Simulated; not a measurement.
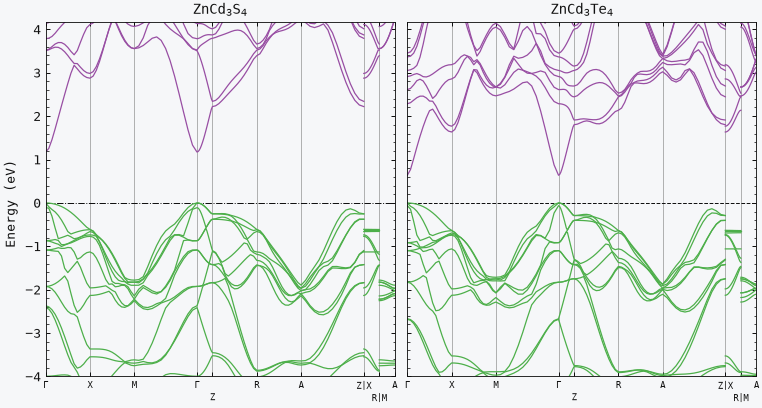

Band structures of two compounds with space group P-4m2 and 8 atoms in the cell that differ in one element, each in its own cell. Zero is the valence-band top, or the Fermi level for a metal. DFT PBE, scalar-relativistic, plane waves, PAW, no spin polarisation.

Question: What does putting Te in place of S do to the gap?

Answer: Gaps along the path: ZnCd₃S₄ 1.17 eV (direct), at 24.4 Å³ per atom; ZnCd₃Te₄ 0.64 eV (direct), at 34.5 Å³ per atom. Going from S to the heavier Te narrows the gap by 0.54 eV.

ZnCd₃S₄ and ZnCd₃Te₄: the structure is an invented one, so it need not be a known or stable phase. Spin-orbit coupling is left out, which matters for Te.

Of two timed runs behind this (PBE single point), the shorter needed 49 s of wall time and the longer 99 s, on 4 threads of Arm Neoverse V2 or Intel Xeon 6975P-C (Granite Rapids). Shared hosts; development build.
